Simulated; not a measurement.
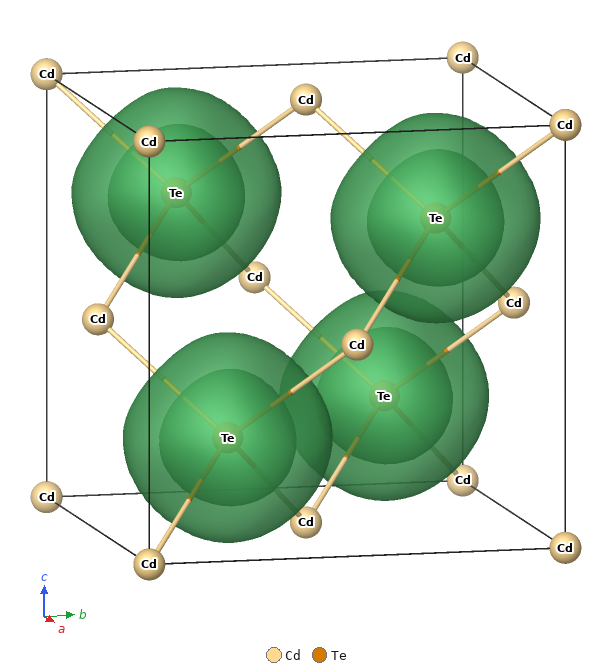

*CdTe. Isosurface of the electron localisation function at 0.55 (green), seen slightly off an axis. Core shells and regions of very low density are left out. Sticks mark near contacts.*

Space group F-43m; a generated structure, not necessarily the stable one.

The calculation used DFT PBE, scalar-relativistic, plane waves, PAW.

### Describe the localisation domains.

The surface consists of four regions wrapped around Te (the valence shell of each), counted in one cell of 8 atoms. Any copies at cell faces, edges or corners count once. Profiles from the grid: Cd–Te (2.81 Å): the ELF is about 0.50 at the midpoint.

Timing: the PBE single point behind this (4 atoms in its input) needed 2.1 s of wall time on 4 threads of Intel Xeon 6975P-C (Granite Rapids), with a peak memory of 0.51 GiB. The host was shared, and the program was a development build.
